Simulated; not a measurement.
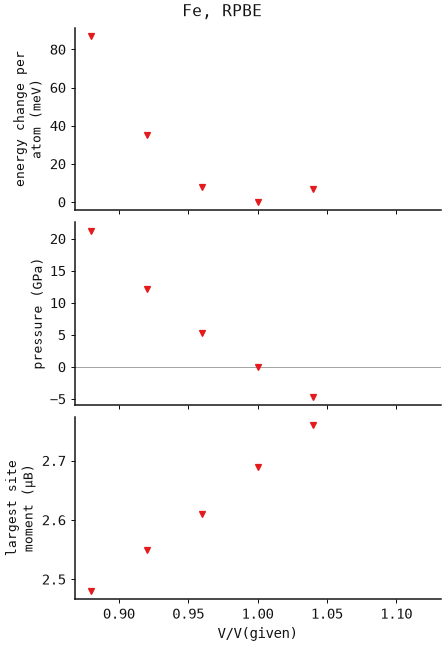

Plotted: energy change per atom, pressure and largest site moment against V/V(given) for Fe, space group P6/mmm (No. 191).

Cell as given: a = 4.237 Å, b = 4.237 Å, c = 2.421 Å, α = 90.00°, β = 90.00°, γ = 120.00°; 3 atoms.

How it was computed, with an electronic-structure code: plane-wave DFT, scalar-relativistic PAW made under PBE with cores redone for the functional, no dispersion; the given relaxed cell is scaled uniformly, energy at zero smearing counts from the unscaled cell, pressure at the given Fermi-Dirac smearing is positive in compression. Level: RPBE, spin-polarised. The state reached is ferromagnetic.

wave cutoff 420 eV; smearing width 0.05 eV; k mesh 10×10×15.

V(given) is 12.55 Å³/atom.

The points at V/V(given) 1.08 and 1.12 are left out of the plot. What values does the calculation give there?

```csv
V/V(given),energy change per atom (meV),pressure (GPa),largest site moment (μB)
1.08,28.04,-8.78,2.81
1.12,61.02,-12.13,2.86
```

Caveats: search for a lower magnetic state is off.

Cost: 7 timed runs behind this (RPBE equation of state; inputs of 3 atoms) took 11 to 23 s of wall time each (median 14 s), on 2 threads of Arm Neoverse V1. The hosts were shared, so the times are rough. The program was a development build.
